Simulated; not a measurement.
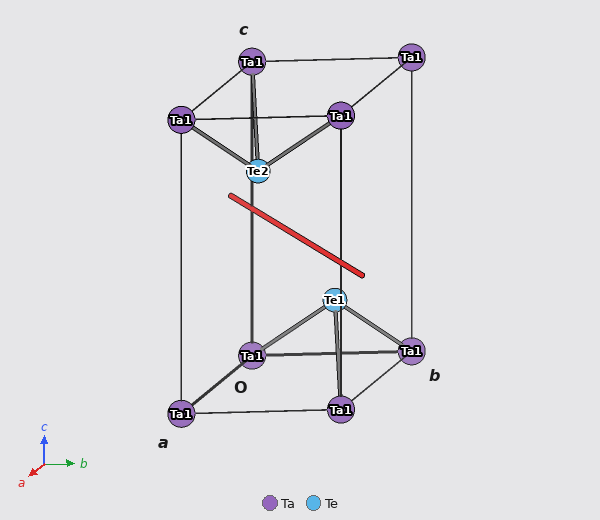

For TaTe2, coordinates from a relaxation with DFT, PBE, PAW with the program's default frozen-core files, scalar-relativistic; the starting structure was generated, so it need not be a known form of this composition: the coloured rod is the axis of a symmetry operation of the crystal. The drawing is computed from the coordinates (standard cell, symmetry found to 0.002 Å).

a = 3.701 Å, b = 3.701 Å, c = 7.441 Å, α = 90.00°, β = 90.00°, γ = 120.00°.

```
atom       x       y       z
 Ta1  0.0000  0.0000  0.0000
 Te1  0.3333  0.6667  0.2451
 Te2  0.6667  0.3333  0.7549
```

Take the operation x, y, z → y, x, −z+1.

> What kind of operation is it, and where does it lie?

It is a 2-fold rotation, about the line along [1 1 0] through (1/2, 1/2, 1/2).

> Onto which atom does it carry each atom (up to whole multiples of a, b and c)?

Ta1 → Ta1, Te1 → Te2, Te2 → Te1.

Time and hardware: the run behind this (3 atoms in its input) took 2.3 min on one thread (processor not recorded). The program was a development build.
